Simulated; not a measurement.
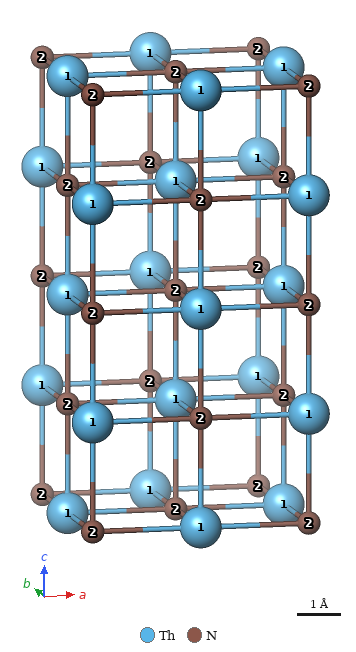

This is solid ThN (built on the rocksalt type). The picture is a ball-and-stick view of the conventional cell (4 times the calculation's cell), repeated 1 × 1 × 2 with one cell outlined, seen slightly off an axis. Lengths and directions refer to the drawn axes.

Level of theory: DFT PBE, scalar-relativistic, plane waves, PAW. Settings: plane-wave cutoff 420 eV; k-point mesh 12 × 12 × 12; occupations gaussian; smearing width 0.05 eV; no spin polarisation.

Now this is done to it. The cell is strained by +1.5 % along [1 0 1], −1.5 % along [1 0 −1], none along the third axis (volume 0.0 %), the atoms keeping their fractional coordinates. No relaxation follows.

The input:
```yaml
crystal:
  lattice:
    - [0.0387985986, 2.5865732384, 2.5865732384]
    - [2.625371837, 0.0, 2.625371837]
    - [2.5865732384, 2.5865732384, 0.0387985986]
  atoms:
    - { symbol: Th, position: [0.5, 0.5, 0.5] }
    - { symbol: "N", position: [0.0, 0.0, 0.0] }
basis:
  ecutwfc: 420
  ecutrho_ratio: 4
kpoints:
  mp_grid: { grid: [12, 12, 12] }
hamiltonian:
  xc: pbe
scf:
  occupations: { method: gaussian, width: 0.05 }
output:
  forces: true
  stress: true
  eigenvalues: true
```

What is the effect?

Answer. The space group (tolerance 0.01 Å) goes from Fm-3m (No. 225) to Immm (No. 71). Energy change: +3.9 meV per atom. Pressure: 0.0 GPa before, 0.0 GPa after. The principal stresses (compression positive) are 2.3 GPa along [1 0 −1], −2.4 GPa along [1 0 1], none along the third axis. All forces vanish by symmetry.

Drawn alike, the variant:

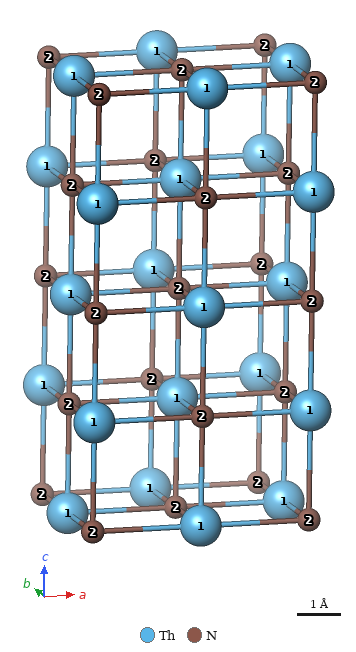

Cost: of two timed runs behind this (PBE single point; inputs of 2 atoms), the shorter took 1.8 s of wall time and the longer 5.4 s, on 2 threads (processor not recorded). The program was a development build.
